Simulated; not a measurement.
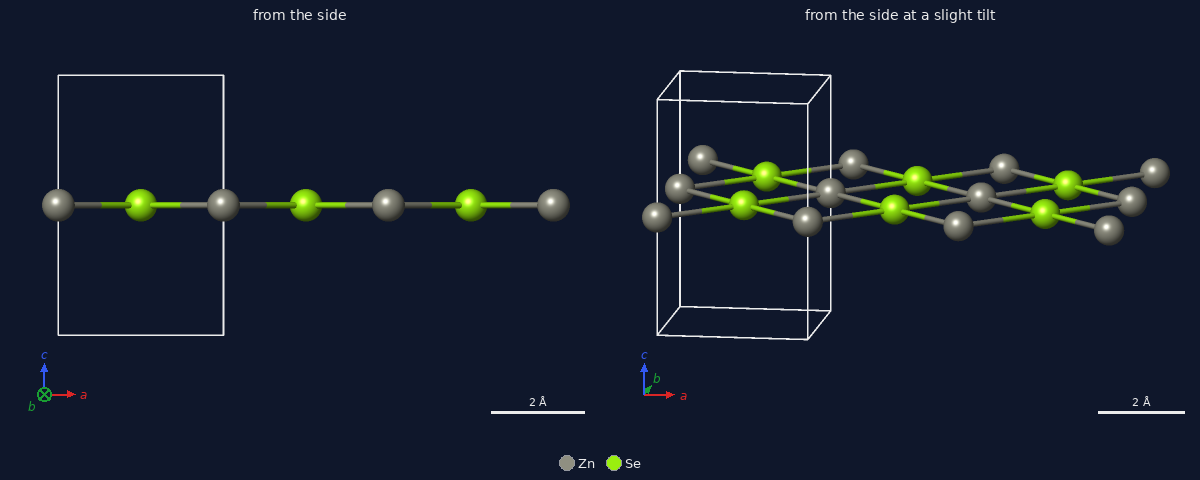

A ball-and-stick picture of a periodic sheet, seen from the side and from the side at a slight tilt. The surface normal points up in side views; the box is the simulation cell. 3×2 cells are drawn in the plane, with atoms at the edges repeated.

The cell holds 1 Zn, 1 Se.

**What do the upper and lower surfaces expose?**

The top face ends in Se and Zn, the bottom face in Se and Zn. The two faces are alike.

**How thick is it?**

About 0.0 Å from the lowest to the highest atom, with about 6 Å of vacuum to the next image.

**What is bonded to what?**

The coordination shell of Zn holds four Se in a square planar arrangement at about 2.5 Å. The Se atoms are each bonded to four Zn in a square planar arrangement at about 2.5 Å. The contacts within bonding distance build ZnSe layers parallel to the surface.

Starting structure: a random cell made by a generator, so it need not be a real form of the compound. Cell shown after relaxation with DFT PBE, scalar-relativistic, plane waves, PAW.

The PBE cell relaxation behind this (2 atoms in its input) took 38 s (wall time) on one thread of Arm Neoverse V1, with a peak memory of 0.57 GiB. Command: `dft run input.yaml --threads 1 --pin off --max-ram 2560MiB --backend cpu --events-out ev --progress --plain --runs-dir out`. The host was shared, and the program was a development build.
